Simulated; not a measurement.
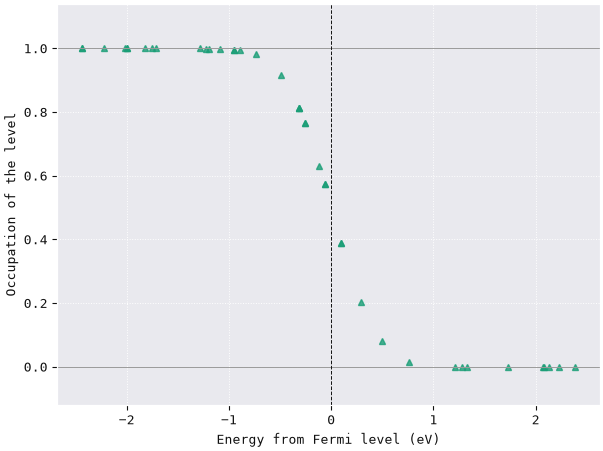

Occupations of the one-electron levels of the k mesh against their energy, from a run on InAs, space group Fm-3m, 2 atoms in the cell, rocksalt type, with the program.

**Which smearing scheme was used (Fermi-Dirac, Gaussian, Methfessel-Paxton or cold), and about what width?**

Gaussian smearing with a width of 0.5 eV. The occupations stay between 0 and 1 and die off fast, as an error function; the slope at the Fermi level is 1/(√π × width).

**Is that width safe?**

It is wide: energies, forces and moments pick up smearing errors, and small gaps get partly filled, so it should be reduced or extrapolated to zero width.

Cost: the run behind this (2 atoms in its input) took 0.37 s (wall time) on 4 threads (processor not recorded). The program was a development build.
